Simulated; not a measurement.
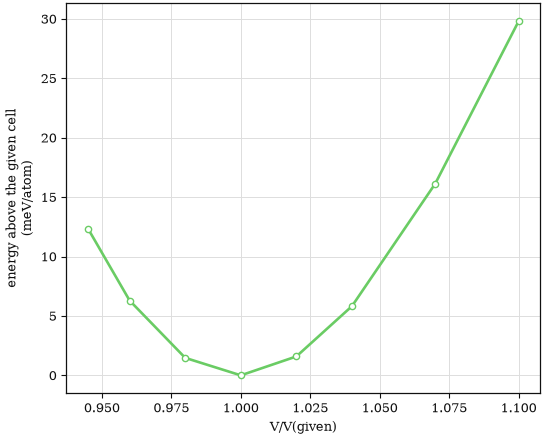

The picture above shows the energy above the given cell against V/V(given).

How it was computed, with an electronic-structure code: plane-wave density functional theory, PAW datasets, Gaussian smearing 0.05 eV: equation of state, the given cell scaled in volume with shape and atoms relaxed at each volume (as far as symmetry leaves them free). Level: PBE, no spin polarisation.

> For which of these solids was it computed?
A. PbSe, P4/nmm (No. 129), 30.2 Å³/atom
B. HfO₂, P-3m1 (No. 164), 17.1 Å³/atom
C. YbSn, P4/mmm (No. 123), 27.0 Å³/atom

C, YbSn: energy above the given cell from 0.00 meV/atom to 29.81 meV/atom. The others give: PbSe, energy above the given cell from 0.00 meV/atom to 11.09 meV/atom; HfO₂, energy above the given cell from −0.02 meV/atom to 0.76 meV/atom.

For HfO₂, limits of the calculation: no dispersion term, layers or molecules are underbound; no fit given, since scatter or the place of the minimum failed its tests.

For PbSe, limits of the calculation: no fit given, since scatter or the place of the minimum failed its tests; the elastic constants find this structure unstable.

Wall-clock times with 2 to 4 atoms in the input, where recorded: PBE fixed-volume relaxation (21 runs), 2.5 to 39 s each; PBE single point (3 runs), 7 to 42 s each. They ran on 2 threads of AMD EPYC 9R45 (Zen 5) or Arm Neoverse V2. This isn't a like-for-like benchmark. The hosts were shared with other jobs. The program was a development build.
